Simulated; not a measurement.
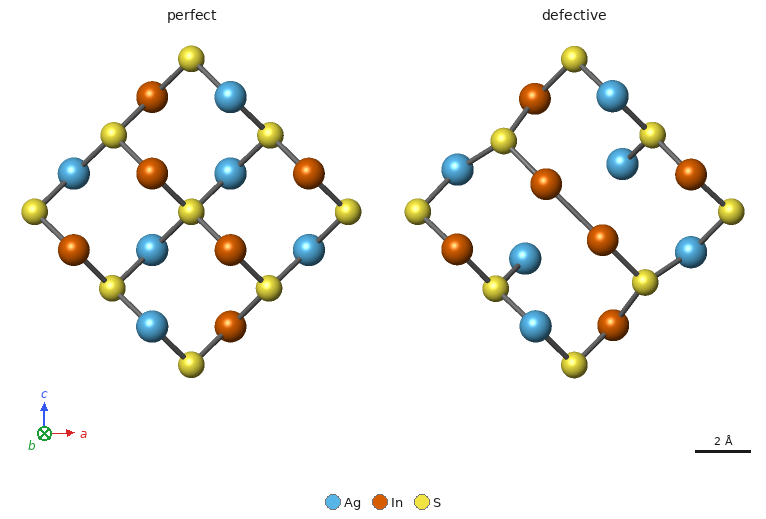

Left: perfect InAgS2. Right: the same region with one point defect, after relaxing the atoms in a supercell of 64 sites. The picture is a ball-and-stick view of the atoms within 6.0 Å of one point, in a slice 3.4 Å thick across the line of sight, seen along the b axis.

Computed with DFT, PBEsol, PAW, plane waves. Settings: plane-wave cutoff 420 eV; k-point mesh 1 × 1 × 1; mesh shifted by (0.25, 0.25, 0.25); no spin polarisation. Fermi-Dirac smearing of 0.01 eV. The axes drawn are those of the host's conventional cell.

What kind of defect was made?

Answer. A sulfur atom is taken out (a vacancy).

The charge state of the cell is 0.

What does the relaxation do around it?

Answer. Around the empty S site the host had 2 In at 2.48 Å, 2 Ag at 2.51 Å; after relaxation the nearest atoms are 2 In at 2.02 to 2.04 Å. Of the host's atoms, a silver atom moves furthest from its site, by 0.64 Å.

Timing: the PBEsol relaxation behind this (63 atoms in its input) took 8.5 s of wall time on one NVIDIA GB200 GPU, with 8 threads of Arm Neoverse V2. The machine was shared with other jobs. The program was a development build.
